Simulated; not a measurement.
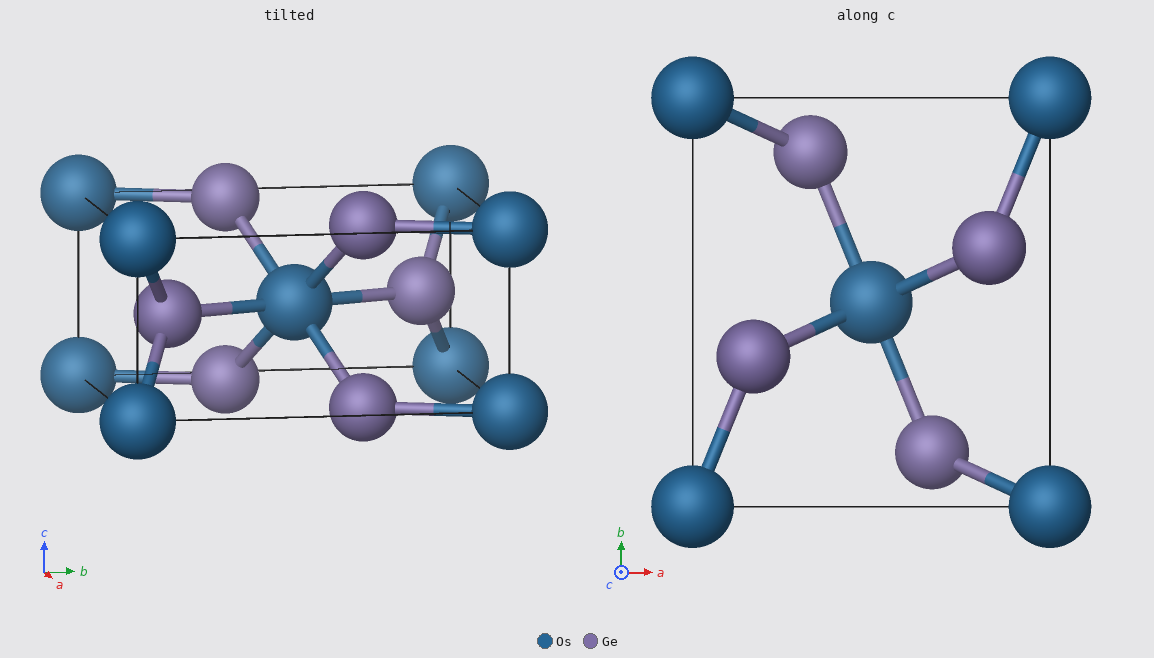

Ball-and-stick drawing of the structure, looking slightly off an axis and along the c axis. Atoms at the boundary of the conventional unit cell (the box) are drawn once for each face, edge or corner they touch. Cell: a = 5.14 Å, b = 5.88 Å, c = 2.86 Å, α = 90.00°, β = 90.00°, γ = 90.00°.

The structure is a generated cell, made by putting these elements into a known structure type (the compound may or may not exist in this form); no relaxation was done. The program was used for an electronic-structure calculation on it.

**Notes on the structure:**

It has the composition Ge2Os. The atoms follow space group Pnnm (No. 58); the Bravais lattice is primitive orthorhombic. The cell comprises 2 formula units: 4 Ge, 2 Os. Each Os is bonded to six Ge in a distorted octahedral arrangement at about 2.3 Å. The coordination shell of Ge holds three Os and one Ge (about 2.3 Å to Os, 2.3 Å to Ge). Some metal-metal contacts may not be counted. The bonds build a three-dimensional framework.

Setup: unnamed code, DFT, PAW plane waves, r2SCAN, spin-orbit; wavefunction cutoff 500 eV, k-mesh 4×4×7, Gaussian smearing of 0.041 eV, no moments seeded, so the run stays non-magnetic, spinor wavefunctions.

**What is the band gap, if any?**

No gap: in this calculation bands cross the Fermi level.

**What net charge does each kind of atom have (Bader)?**

Ge +0.39 e; Os -0.77 e.

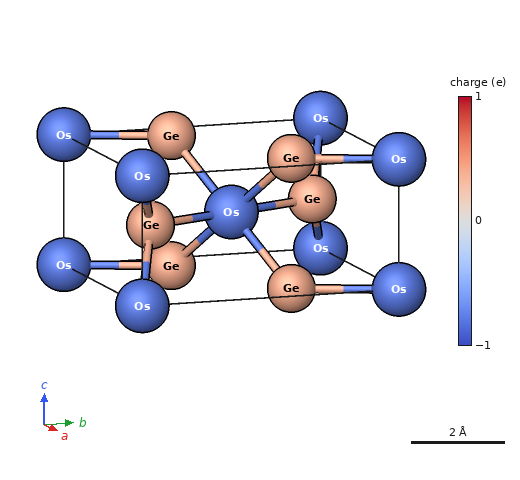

The atoms coloured by those charges. The run's cell of 6 atoms is drawn.

**Has the structure come to rest?**

No. The largest force is 0.37 eV/Å, on Ge. The pressure is 46.7 GPa, so the cell would expand.

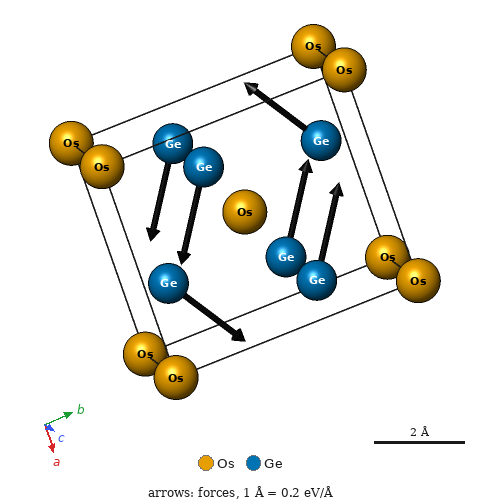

The forces as arrows. The run's cell of 6 atoms is drawn.

The run behind this (6 atoms in its input) took 4.5 min of wall time on 2 threads (processor not recorded). The program was a development build.
